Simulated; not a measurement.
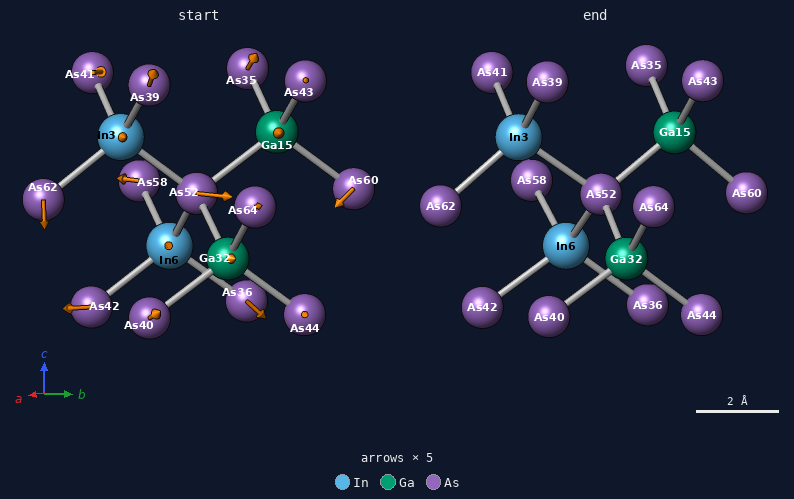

The structure of crystalline In8Ga24As32 (a generated structure, set up in P1) before (left) and after (right) a relaxation, at one scale. The orange arrows give the displacements, magnified 5 times.

The picture is a ball-and-stick view of the atoms within 4.2 Å of the atom that moves most (axes of the cell of the calculation (origin shifted)), seen from a free direction.

All numbers below come from an electronic-structure code, DFT, PBEsol, PAW, plane waves. Settings: plane-wave cutoff 420 eV; k-point mesh 1 × 1 × 1; mesh shifted by (0.25, 0.25, 0.25); no spin polarisation; cell relaxed at fixed shape; force threshold 0.03 eV/Å; at most 80 steps.

**Describe what moved and what it gained.**

As52 moves most relative to the cell: 0.21 Å along +b. Largest moves by element: As 0.21 Å, Ga 0.12 Å, In 0.08 Å. Cell: a = b = c 11.534 → 11.530 Å (0.0 %). Volume −0.1 %. Among the contacts that change: In6–As52 2.449 → 2.614 Å, In3–As41 2.457 → 2.604 Å, In6–As36 2.485 → 2.620 Å, In3–As52 2.464 → 2.583 Å. Among the angles between lasting bonds that change: In3–As52–In6 111.1° → 104.6°, As52–Ga15–As60 109.4° → 104.2°, Ga15–As52–Ga32 108.1° → 113.3°. The space group stays P1 (No. 1). The energy falls by 41.4 meV per atom in 4 geometry steps. Largest force component: 2.4 eV/Å at the start, 0.017 eV/Å at the end. Pressure: 0.75 GPa at the start and 0.00 GPa at the end.

Run time: the run behind this (64 atoms in its input) took 5.6 s (wall time) on one NVIDIA GB200 GPU, with 8 threads of Arm Neoverse V2. Command: `dft run in.yaml --threads 8 --pin off --max-ram 118750MiB --runs-dir r --events-out ev --progress --plain --backend cuda --devices 0, --max-vram 170GiB`. The host was shared, and the program was a development build.
